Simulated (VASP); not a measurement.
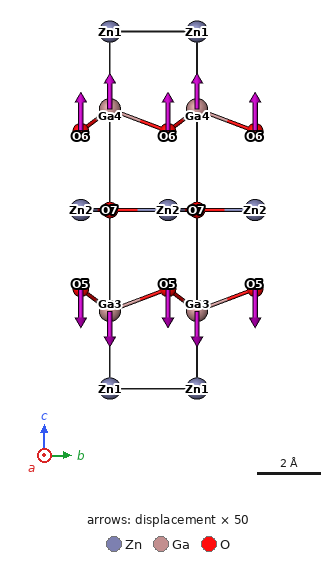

A relaxation of solid Zn₂Ga₂O₃ (a generated structure, set up in P-6m2). The starting structure is drawn; purple arrows show the displacements (the part carried along by the change of the cell is left out), 50 times their true length.

A ball-and-stick model of the cell of the calculation, seen along the a axis.

The run lets cell and atoms move.

Theory: Kohn-Sham DFT of a periodic cell, PBE, VASP PAW PBE potentials, recommended (VASP).

Input
```
PREC     = Accurate       # precision mode
ENCUT    = 520            # plane-wave cutoff, eV
EDIFF    = 1E-7           # SCF threshold, eV
ISMEAR   = 0              # smearing method
SIGMA    = 0.1            # smearing width, eV
LREAL    = F              # projectors in reciprocal space
LASPH    = T              # aspherical terms in the spheres
NELM     = 120            # most SCF steps
ALGO     = Normal         # electronic algorithm
ISIF     = 3              # what is computed and relaxed
LWAVE    = F              # write WAVECAR
LCHARG   = F              # write CHGCAR
GGA      = PE             # functional
IBRION   = 2              # ionic algorithm
NSW      = 60             # ionic steps
EDIFFG   = -0.005         # ionic threshold
POTIM    = 0.3            # step
KPAR     = 4
```

Command:
```bash
cat potpaw_PBE.64/Zn/POTCAR potpaw_PBE.64/Ga_d/POTCAR potpaw_PBE.64/O/POTCAR > POTCAR
mpirun -np 4 vasp_std > vasp.out
```

Describe the change and its energy.

The largest moves relative to the cell, 0.025 Å, are those of O5 and O6. O5 goes along −c. By element the largest moves are O 0.025 Å, Ga 0.023 Å. Zn stays in place. Cell: a = b 3.219 → 3.213 Å (−0.2 %), c 11.424 → 11.549 Å (+1.1 %). Volume +0.7 %. The space group stays P-6m2 (No. 187). After 15 geometry steps the energy has fallen by 1.8 meV per cell of the calculation. Largest force component: 0.01 eV/Å at the start, 0.0039 eV/Å at the end. The pressure goes from 0.12 to −0.01 GPa.

Limits of the set-up: without a dispersion correction the spacing of layers or molecules that only dispersion holds together is unreliable.

Timing: the PBE cell relaxation behind this (7 atoms in its input) needed 6 min on 4 MPI ranks of Intel Xeon Platinum 8488C (Sapphire Rapids). The host was shared with other jobs.
